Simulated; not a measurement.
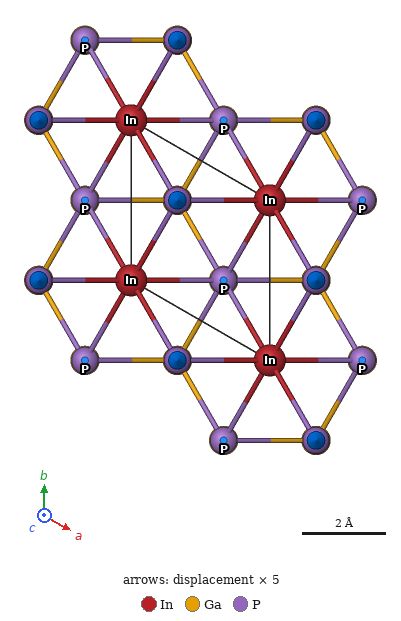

This is a relaxation of a crystal of InGa$_{2}$P$_{3}$ (a generated structure, set up in P-3m1) (coarse preliminary run). The starting structure is drawn; blue arrows show the displacements (the part carried along by the change of the cell is left out), magnified 5 times.

Style: ball-and-stick. Shown: the cell of the calculation, along the c axis.

Level of theory: DFT PBE, scalar-relativistic, plane waves, PAW. Set-up: plane-wave cutoff 420 eV; k-point mesh 6 × 6 × 2; occupations gaussian; smearing width 0.1 eV; no spin polarisation; cell and atoms relaxed; force threshold 0.04 eV/Å; at most 70 steps.

> Atoms of which element are displaced furthest, and by how much?

Phosphorus: up to 0.19 Å, against 0.05 Å for gallium.

> What happened in the run?

The energy falls by 70.8 meV per atom in 4 accepted moves (5 points after the start). Largest force component: 0.74 eV/Å at the start, 0.003 eV/Å at the end. Pressure: −5.91 GPa at the start and 0.03 GPa at the end. The SCF was repeated once at an unchanged geometry on a basis and grid sized afresh for the cell, which shifted the energy by 0.5 meV per atom at most. The largest moves relative to the cell, 0.19 Å, are those of P atoms. Largest moves by element: P 0.19 Å, Ga 0.05 Å. In stays in place. The volume changes by −9.8 %, with a = b 3.867 → 3.711 Å (−4.0 %), c 9.473 → 9.278 Å (−2.1 %). Some distances before and after: Ga–P 2.735 → 2.567 Å, Ga–P 2.735 → 2.611 Å, In–P 2.735 → 2.755 Å. Among the angles between lasting bonds that change: In–P–Ga 180.0° → 174.5°, P–In–P 90.0° → 84.7°, In–P–In 90.0° → 84.7°. The space group stays P-3m1 (No. 164).

The PBE cell relaxation behind this (6 atoms in its input) took 55 s (wall time) on one thread of Intel Xeon at 2.5 GHz (Skylake/Cascade Lake), with a peak memory of 0.44 GiB. Command: `dft run input.yaml --threads 1 --pin off --max-ram 2560MiB --backend cpu --events-out ev --progress --plain --runs-dir out`. The host was shared, so the time is rough. The program was a development build.
